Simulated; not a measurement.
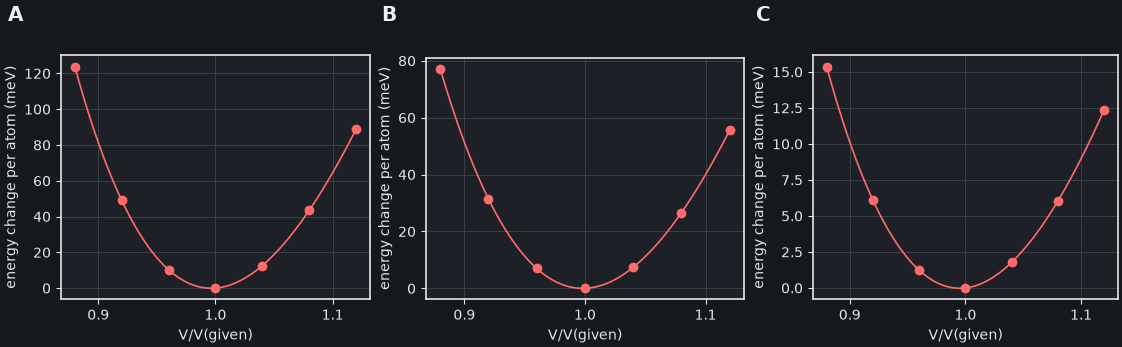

Each panel shows the energy change per atom against V/V(given) for one of these solids: Co, Fd-3m (No. 227), 13.8 Å³/atom; Na, Fm-3m (No. 225), 33.5 Å³/atom; P, P6_3/mmc (No. 194), 14.0 Å³/atom.

Method: plane-wave DFT, scalar-relativistic PAW made under PBE with cores redone for the functional, no dispersion; the given relaxed cell is scaled uniformly, energy at zero smearing counts from the unscaled cell, pressure at the given Fermi-Dirac smearing is positive in compression. Level: LDA, no spin polarisation.

Question: Which panel belongs to which solid?

Answer: A is Co (energy change per atom from 0 meV to 124 meV, V0 13.72 Å³/atom, B0 168 GPa); B is P (energy change per atom from 0.00 meV to 77.18 meV, V0 13.98 Å³/atom, B0 103 GPa); C is Na (energy change per atom from 0.00 meV to 15.37 meV, V0 33.33 Å³/atom, B0 9.13 GPa).

For Co, limits of the calculation: held non-magnetic: a magnetic state may lie lower.

Run times: 21 timed runs behind this needed 0.86 to 4.5 s of wall time each (median 1.3 s), on 2 threads of Arm Neoverse V2 (where recorded). Some hosts were shared, and the program was a development build.
